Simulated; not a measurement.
BN

The calculation's input:

```
crystal:
  lattice:
    - [-0.0219974068, 1.7238285282, 1.7238285282]
    - [1.7238285282, -0.0219974068, 1.7238285282]
    - [1.7238285282, 1.7238285282, -0.0219974068]
  atoms:
    - { symbol: B, position: [0.0, 0.0, 0.0] }
    - { symbol: "N", position: [0.5, 0.5, 0.5] }
kpoints:
  mp_grid: { grid: [12, 12, 12] }
  band_path:
    path:
      - [0.0, 0.0, 0.0]
      - [0.5, 0.0, 0.5]
      - [0.625, 0.25, 0.625]
      - [0.375, 0.375, 0.75]
      - [0.5, 0.5, 0.5]
      - [0.5, 0.25, 0.75]
      - [0.0, 0.1666666667, -0.1666666667]
    npoints: 1
hamiltonian:
  xc: pbe
scf:
  occupations: { method: fermi_dirac, width: 0.02 }
  n_extra_bands: 4
output:
  forces: true
  stress: true
  eigenvalues: true
  write_density: true
  write_potential: true
  elf: true
  volumetric_format: npy
```

Command:

```sh
dft run input.yaml --threads 4 --pin off --max-ram 3686MiB --backend cpu --events-out ev --progress --plain --runs-dir out
```

Below, planes, directions and counts refer to the conventional cell (a = 2.47 Å, b = 2.47 Å, c = 5.93 Å, α = 90.00°, β = 90.00°, γ = 120.00°).

Space group R-3m; started from the rocksalt prototype, which need not be the ambient phase; changed on purpose from its base cell (shear 111 strain -1.9%); computed pressure about 12 GPa in this cell.

All numbers below come from DFT, PBE, plane waves, PAW.

**Predict the valence pseudo-density and electron localisation function between the atoms.**

B–N (1.73 Å): ρ at the midpoint is about 0.94 e/Å³; the ELF peaks at about 0.85 between the atoms.

**Does the calculation make it a metal, or give it a gap?**

It is gapped, with a Kohn–Sham gap of 1.2 eV at the computed k-points, an upper bound to the gap of this method.

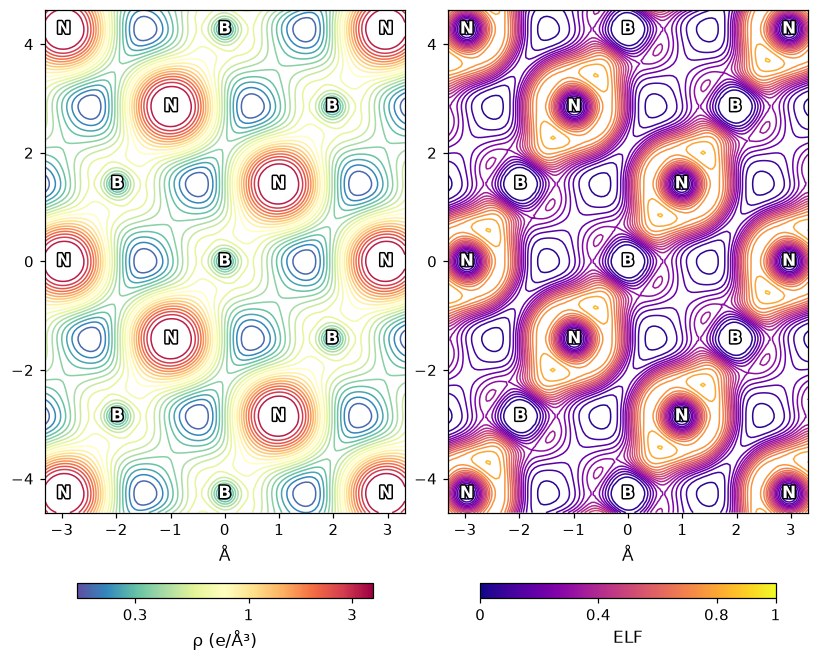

Computed valence pseudo-density and electron localisation function on the (110) plane of the conventional cell, in this order. 

Core electrons are frozen (PAW), and the valence fields are smoothed inside the atomic spheres.

Time and hardware: the PBE single point behind this (2 atoms in its input) took 0.67 s of wall time on 4 threads (processor not recorded). The program was a development build.
